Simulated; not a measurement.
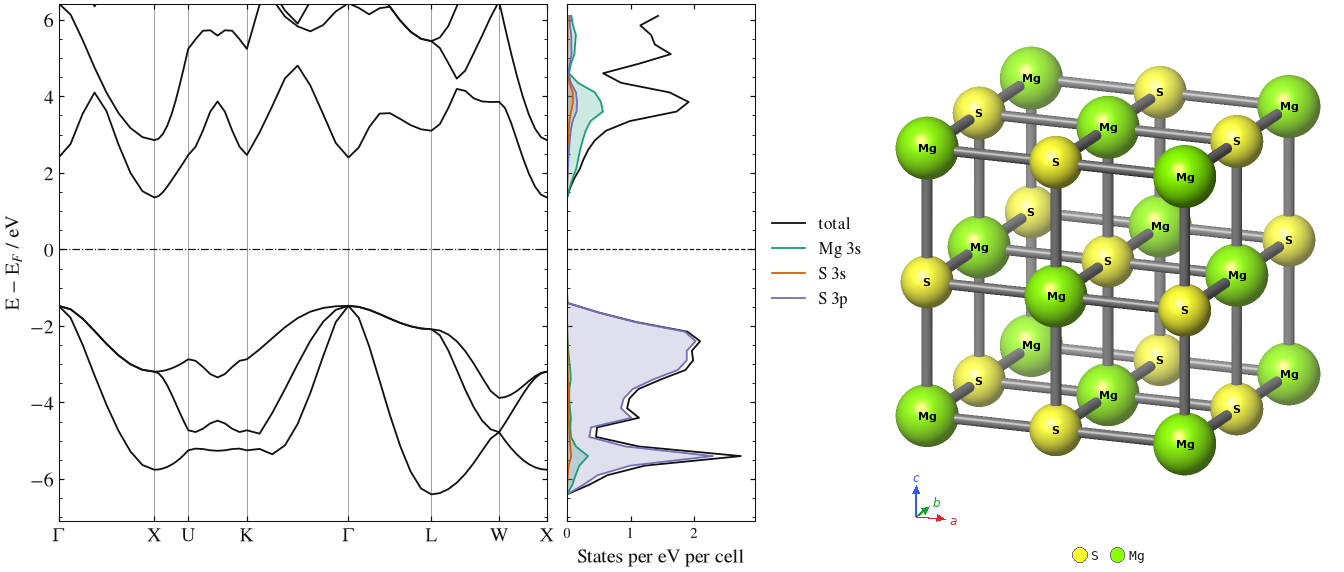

Band structure and density of states of MgS, space group Fm-3m, 2 atoms in the cell, a structure borrowed from another compound, beside the structure. Level of theory: DFT with PBE, PAW plane waves, no spin polarisation, 9×9×9 k mesh, 420 eV cutoff, Fermi-Dirac smearing of 0.018 eV. Energies are counted from the Fermi level. The path runs straight from each named point to the next. The partial curves are projected on Löwdin-orthogonalised atomic shells; they sum to less than the total at higher energies, where shells without a projector contribute.

The bands leave a gap. The gap along this path is 2.83 eV and indirect, from the valence-band top at Γ to the conduction-band bottom at X; the smallest direct gap is 3.87 eV, at Γ. Three bands meet at the valence-band top at Γ: it is triply degenerate (spin aside). The top valence band spans 2.4 eV and the lowest conduction band 3.4 eV. The direct gaps are 5.34 eV at U, 5.34 eV at K and 5.19 eV at L.

The structure was built from a prototype or by substitution, so it need not be a known phase.

The run behind this (2 atoms in its input) took 8.6 s of wall time on one thread (processor not recorded). The program was a development build.
